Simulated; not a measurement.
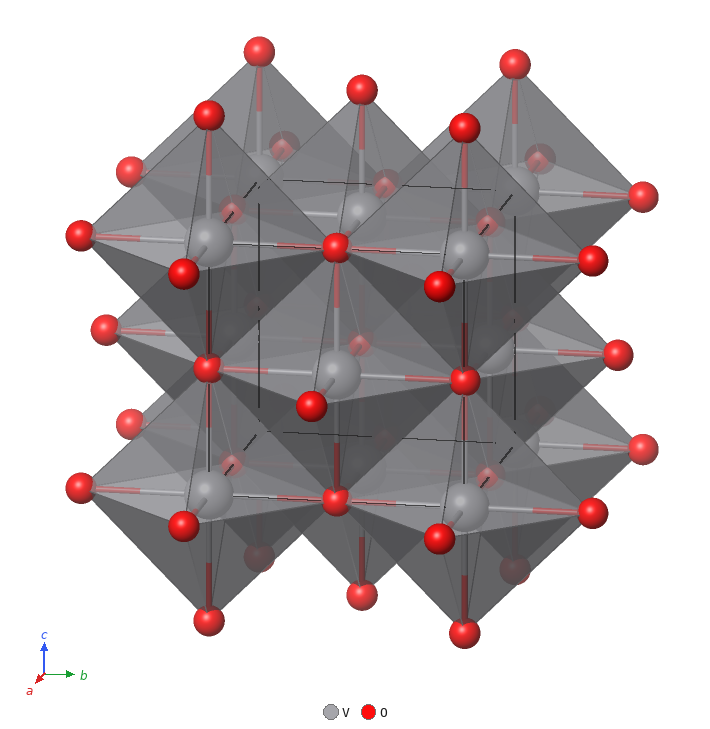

The structure above is drawn in polyhedral style and viewed slightly off an axis. Thin lines show the conventional unit cell, with boundary atoms drawn in all their periodic places. Some atoms of the next cells are drawn as well. Cell: a = 4.18 Å, b = 4.18 Å, c = 4.18 Å, α = 90.00°, β = 90.00°, γ = 90.00°.

The structure was taken from a structure as deposited in the Crystallography Open Database. Earlier steps of the study, as a rule a relaxation of our own, may have changed the cell and positions, so they can lie some per cent off the listed ones. It was run through an electronic-structure code as a DFT input.

Question: What structure is drawn here?

Answer: The stoichiometry is VO. It belongs to space group Fm-3m (No. 225) and has a face-centred cubic lattice. This arrangement goes by the name rock salt (NaCl type). Atoms per cell: 8 (4 V, 4 O). The polyhedra are VO6 octahedra; they share corners and edges. Each V has six O in an octahedral arrangement at about 2.1 Å. The O atoms are each bonded to six V in an octahedral arrangement at about 2.1 Å. Not all metal-metal contacts are counted.

Theory: DFT PBE, scalar-relativistic, plane waves, PAW. Numerical settings: plane waves up to 420 eV, k-points about 0.12 Å⁻¹ apart, Gaussian smearing of 0.1 eV, no spin polarisation.

Question: Metal or not?

Answer: A metal: bands cross the Fermi level.

Question: How charged are the atoms, by the Bader scheme?

Answer: V +1.43 e; O -1.43 e.

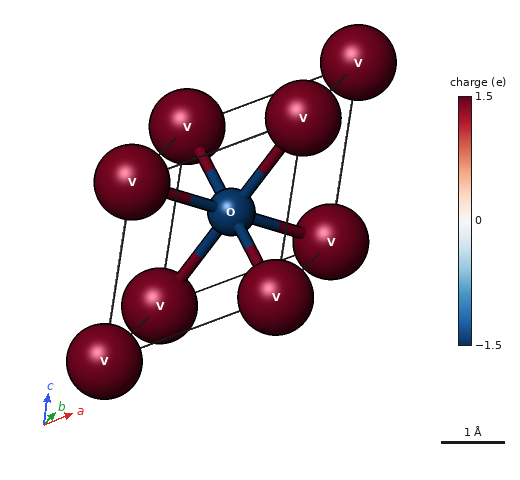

The atoms coloured by those charges. The run's cell of 2 atoms is drawn, so axes and origin can differ from the first picture.

Question: Is the structure in equilibrium?

Answer: Yes. All forces vanish to within 0.01 eV/Å. The pressure is 0.0 GPa, close to zero.

Cost: the PBE single point behind this (2 atoms in its input) took 52 s on one thread of Intel Xeon at 2.5 GHz (Skylake/Cascade Lake), with a peak memory of 0.4 GiB. Command: `dft run input.yaml --threads 1 --pin off --max-ram 2560MiB --backend cpu --events-out ev --progress --plain --runs-dir out`. The host was shared with other jobs. The program was a development build.
